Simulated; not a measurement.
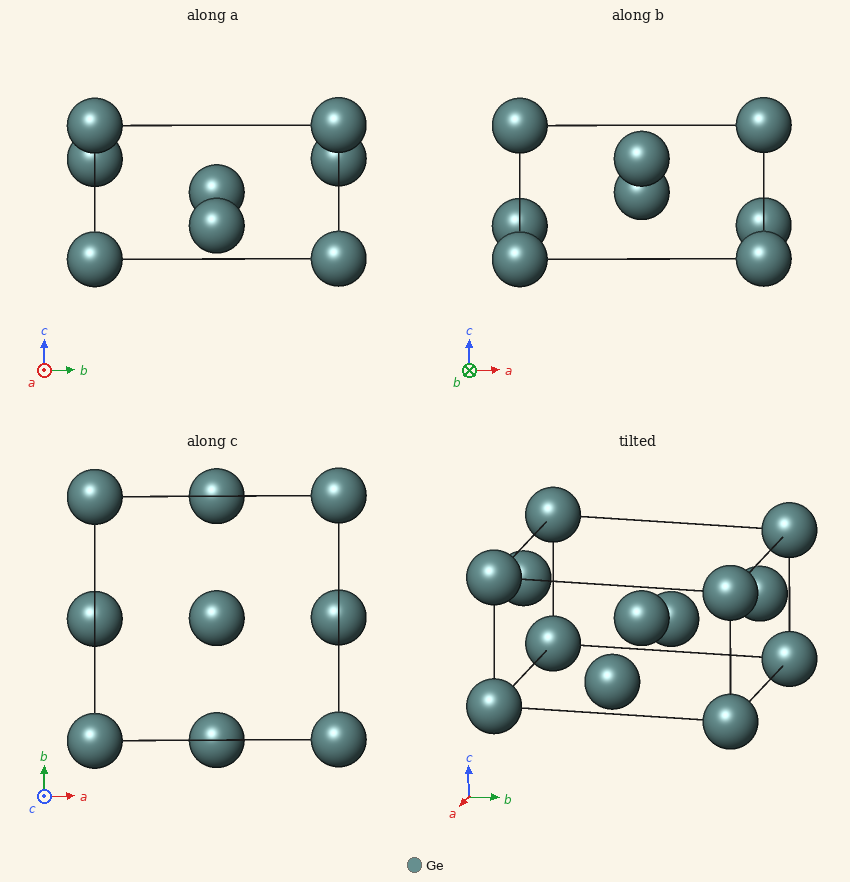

Drawn in the spheres-only manner and seen along the a axis, along the b axis, along the c axis and slightly off an axis. Thin lines show the drawn cell (a repeat of the simulation cell), with boundary atoms drawn in all their periodic places.

Lattice parameters: a = 5.2496 Å, b = 5.2496 Å, c = 2.8767 Å, α = 89.861°, β = 89.861°, γ = 89.675°.

Record the structure as a CIF in P1 with every atom of the cell.

```cif
data_structure
_symmetry_space_group_name_H-M 'P 1'
_symmetry_Int_Tables_number 1
_cell_length_a 5.2496
_cell_length_b 5.2496
_cell_length_c 2.8767
_cell_angle_alpha 89.861
_cell_angle_beta 89.861
_cell_angle_gamma 89.675
_cell_volume 79.28
loop_
_atom_site_label
_atom_site_type_symbol
_atom_site_fract_x
_atom_site_fract_y
_atom_site_fract_z
_atom_site_occupancy
Ge1 Ge 0.0000 0.9999 0.0001 1
Ge2 Ge 0.5000 0.4999 0.5001 1
Ge3 Ge 0.4999 0.0000 0.7501 1
Ge4 Ge 0.9999 0.5000 0.2501 1
```

Origin of the cell: a structure type filled with this element by a generator (whether the element takes this form wasn't checked). Earlier steps of the study may have refined or changed the cell and positions. A calculation with the program used it as input.

At this level of theory the cell isn't at rest (stretched, at -5 GPa), so its distances can differ from those at equilibrium, the more so the softer the solid.

The PBEsol equation of state behind this (2 atoms in its input) took 30 s of wall time on 2 threads (processor not recorded). The program was a development build.
